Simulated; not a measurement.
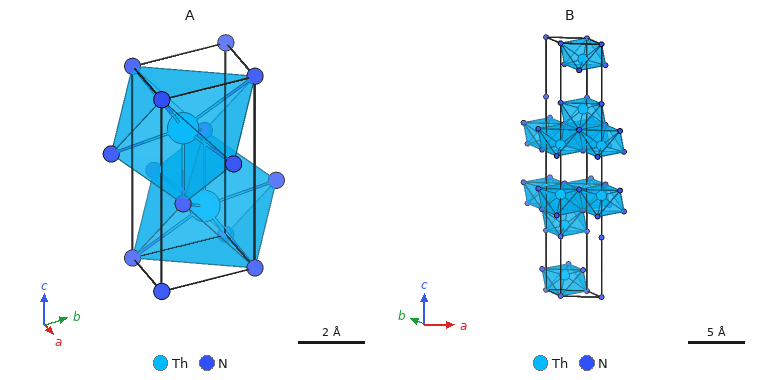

Two structures of Th$_{2}$N$_{3}$, each relaxed to rest (conventional cells in solid outline, small ones repeated, not to one scale). Method: DFT PBEsol, scalar-relativistic, plane waves, PAW, without spin polarisation.

Name structures A and B.

Answer. A: 5 atoms a cell on a primitive hexagonal lattice, P-3m1. B: 15 atoms a cell on a rhombohedral (trigonal R) lattice, R-3m.

Which form lies lower?

Answer. A is lower, by 348 meV/atom at this level of theory (energies at zero smearing). Volumes: A 15.8, B 18.5 Å³/atom.

One or both may be structure types tried for this composition rather than known phases.

Of two timed runs behind this (PBEsol relaxation), the shorter needed 3.1 s of wall time and the longer 11 s, on 4 threads of Arm Neoverse V2 (where recorded). Some shared hosts; development build.
